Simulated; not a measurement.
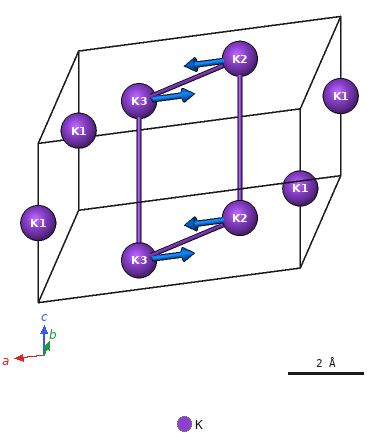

One vibrational mode of solid K (a generated structure) at the zone centre. Displacements are drawn as blue arrows; their common scale and sign are arbitrary. The picture is a ball-and-stick view of the cell of the calculation, seen from a free direction.

The calculation used DFT PBE, scalar-relativistic, plane waves, PAW. Set-up: plane-wave cutoff 420 eV; k-point mesh 6 × 6 × 10; occupations fermi dirac; smearing width 0.15 eV; no spin polarisation.

The frequencies depend somewhat on the k-mesh and the smearing.

What mode is this, and where does it lie in the spectrum?

Answer. This is the E₂g mode (doubly degenerate; one member of the set is drawn) at 72 cm⁻¹, the highest optical level (1 lower level is imaginary, so the structure is unstable), Raman-active by symmetry. The K (1b) atoms stay at rest; atoms of one kind move against one another, with no net shift of their sublattice.

Run time: the PBE phonon run behind this needed 8.5 min of wall time on one thread of Arm Neoverse N1, with a peak memory of 1.2 GiB. The host was shared, so the time is rough. The program was a development build.
